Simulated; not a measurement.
System: CsCl-type LiF, space group Pm-3m, 2 atoms in the cell, relaxed with r2SCAN; cubic a = 2.516 Å. Starting point: PBE, built-in PAW set, no spin polarisation, no spin-orbit coupling, 6×6×6 k mesh, 420 eV cutoff, fixed occupations. Many-body step: G0W0 with empty bands 59, screening cutoff 140 eV and frequency treatment contour deformation.

In PBE the smallest gap over these k points is 7.94 eV, with direct gaps of 8.66 eV at Γ, 9.70 eV at X and 13.69 eV at M.

**What does G0W0 give?**

Over the k points that were corrected, the smallest gap goes from 7.94 eV in PBE (M to Γ) to 11.74 eV in G0W0 (M to Γ), a change of +3.80 eV (+48 %). Counted from the valence top, the lowest empty level moves by +3.80 eV at Γ, +3.90 eV at X and +3.72 eV at M; over the 12 points that were corrected the shifts run from +3.72 to +4.30 eV: a spread of 0.58 eV on a mean of 4.00 eV, so one scissor shift doesn't describe this level. The top filled level also moves against the valence top, by −0.36 eV at R. Down to 3.5 eV under the top, the filled levels drop by about 0.15 eV more for each eV of depth, so the valence band is stretched by about 15 %.

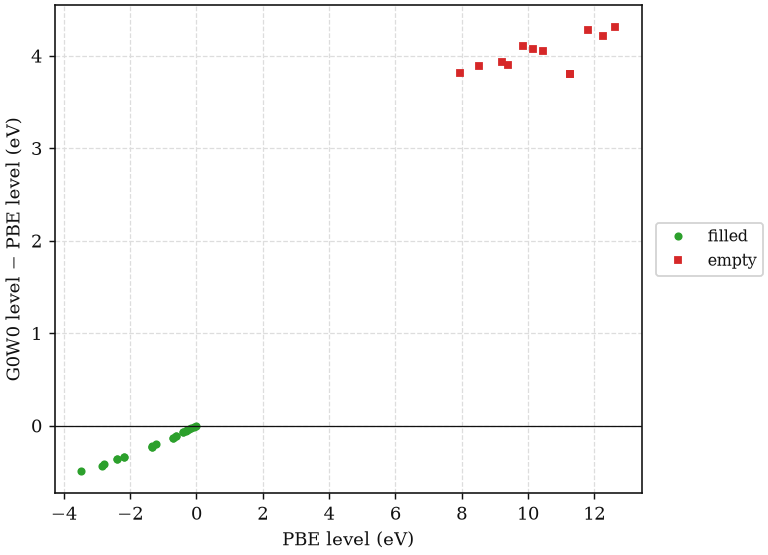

Change of each level from PBE to G0W0 against its PBE energy, both sets counted from their own valence top.

| k point | PBE direct gap (eV) | G0W0 direct gap (eV) |
| --- | --- | --- |
| Γ | 8.66 | 12.59 |
| X | 9.70 | 13.65 |
| M | 13.69 | 17.40 |

The k mesh is thin for GW. The usual form of LiF is rocksalt. Bands, cutoffs and mesh are finite, so these values aren't at the basis limit.

Cost: the run behind this (2 atoms in its input) needed 11 s (wall time) on 2 threads of Arm Neoverse N1, with a peak memory of 0.27 GiB. The command was `dft run input.yaml --threads 2 --pin off --max-ram 3686MiB --backend cpu --events-out ev --progress --plain --runs-dir out`. The host was shared with other jobs. The program was a development build.
